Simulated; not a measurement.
Be32S31: several calculations on one system

**1. Relaxation**

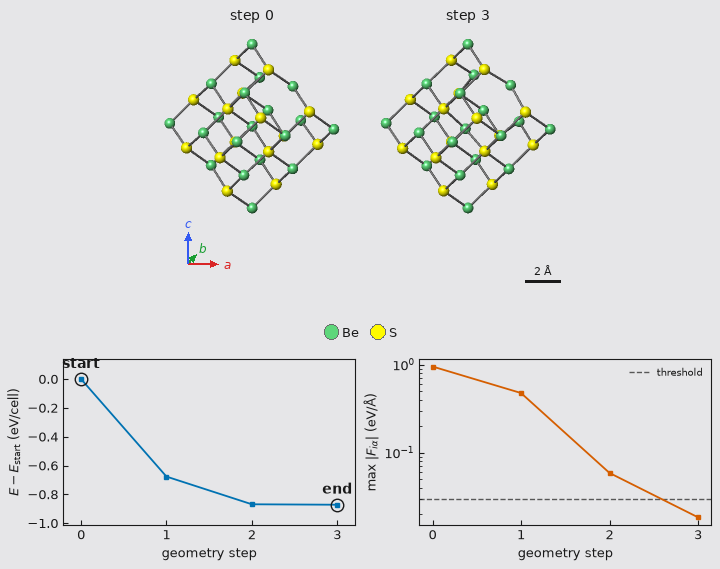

First and last geometry of a relaxation of a defect cell of composition Be32S31 (cell charge +1), with the history of the run. The picture is a ball-and-stick view of the atoms within 5.0 Å of the atom that moves most (axes of the cell of the calculation (origin shifted)), seen slightly off an axis.

All numbers below come from DFT, PBEsol, PAW, plane waves. (plane-wave cutoff 420 eV; k-point mesh 1 × 1 × 1; mesh shifted by (0.25, 0.25, 0.25); collinear spin; atoms relaxed in a fixed cell; force threshold 0.03 eV/Å; at most 80 steps)

**Read the history and describe the run.**

It converged. Over 3 geometry steps the energy falls by 0.872 eV per cell of the calculation. Largest force component: 0.95 eV/Å at the start, 0.018 eV/Å at the end. A Be atom moves most: 0.23 Å along [−1 −1 −1]. By element the largest moves are Be 0.23 Å, S 0.07 Å. The cell doesn't change. Near-neighbour distances that change, for instance: Be–S 2.122 → 2.037 Å, Be–S 2.038 → 2.099 Å, Be–S 2.138 → 2.083 Å, Be–S 2.069 → 2.121 Å. Among the angles between lasting bonds that change: Be–S–Be 109.9° → 103.1°, Be–S–Be 109.1° → 103.1°, S–Be–S 109.3° → 115.0°. The run took 55 s on 8 threads of Intel(R) Xeon(R) Platinum 8259CL CPU @ 2.50GHz, peak memory 2.1 GiB.

```tsv
step	E − E(0), meV/atom	largest force component, eV/Å
0	0.00	0.9486
1	-10.73	0.4744
2	-13.78	0.0587
3	-13.83	0.0184
```

Limits of the set-up: the cell is charged, on a uniform background, and energies carry no finite-size correction.

**2. Relaxation**

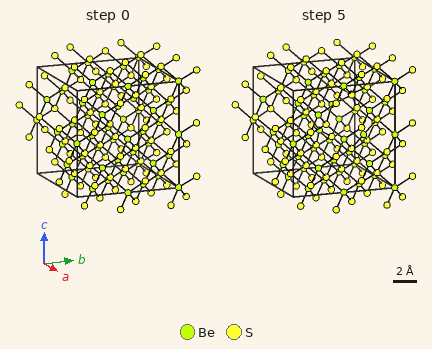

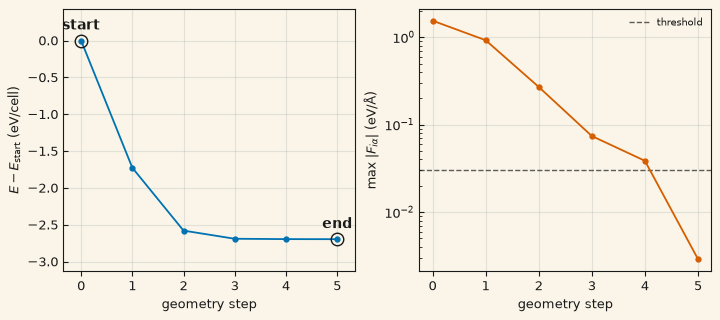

First and last geometry of a relaxation of a defect cell of composition Be₃₂S₃₁ (cell charge +2), with the history of the run. A ball-and-stick model of the cell of the calculation (origin shifted), seen slightly off an axis.

Level of theory: DFT, PBEsol, PAW, plane waves. Settings: plane-wave cutoff 420 eV; k-point mesh 1 × 1 × 1; mesh shifted by (0.25, 0.25, 0.25); no spin polarisation; atoms relaxed in a fixed cell; force threshold 0.03 eV/Å; at most 80 steps.

Question: Did the run converge, and what did it change?

Answer: It converged. After 5 geometry steps the energy has fallen by 2.696 eV per cell of the calculation. Largest force component: 1.5 eV/Å at the start, 0.0029 eV/Å at the end. The atom that moves furthest is a Be atom (0.53 Å along [−1 −1 −1]). Largest moves by element: Be 0.53 Å, S 0.07 Å. The lattice vectors keep their values. Among the contacts that change: Be–S 2.132 → 2.010 Å, Be–S 2.113 → 2.006 Å, Be–S 2.173 → 2.089 Å, Be–S 2.085 → 2.006 Å. Bond angles that change, for instance: Be–S–Be 110.9° → 94.8°, Be–S–Be 109.9° → 94.5°, Be–S–Be 108.9° → 94.8°. Cost: 16 s on 8 threads of Intel(R) Xeon(R) 6975P-C, peak memory 1.4 GiB.

Limits of the set-up: the cell is charged, on a uniform background, and energies carry no finite-size correction.

**3. Defect**

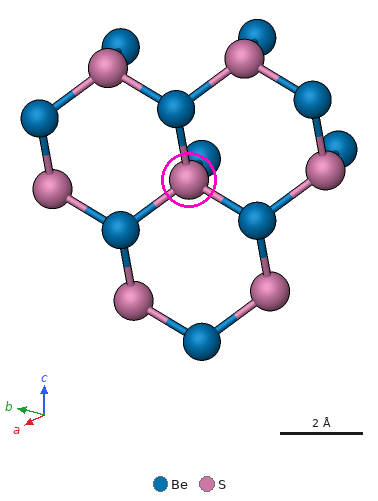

Perfect BeS. Style: ball-and-stick. Shown: the atoms within 4.6 Å of one point, in a slice 4.2 Å thick across the line of sight, from a free direction.

Method: DFT, PBEsol, PAW, plane waves. (plane-wave cutoff 420 eV; k-point mesh 1 × 1 × 1; mesh shifted by (0.25, 0.25, 0.25); no spin polarisation) Fermi-Dirac smearing of 0.01 eV. A uniform background neutralises the charged cell. The axes drawn are those of the host's conventional cell.

A sulfur atom is taken out (a vacancy) at the ringed place, in charge state +2. The supercell has 64 sites, and the atoms are relaxed at the host's cell.

How do the neighbours respond?

Answer. Around the empty S site the host had 4 Be at 2.09 Å; after relaxation the nearest atoms are 4 Be at 2.61 to 2.62 Å. Of the host's atoms, a beryllium atom moves furthest from its site, by 0.53 Å.

The relaxed defect, seen from the same direction:

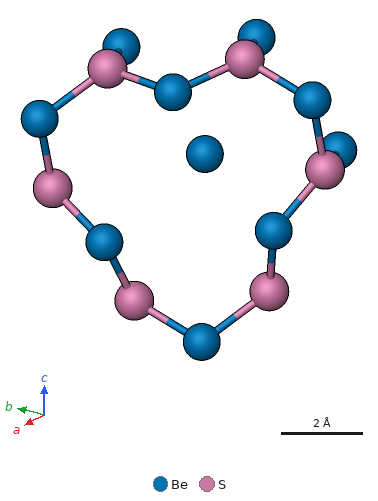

Limits of the set-up: the cell is charged, on a uniform background, and energies carry no finite-size correction.
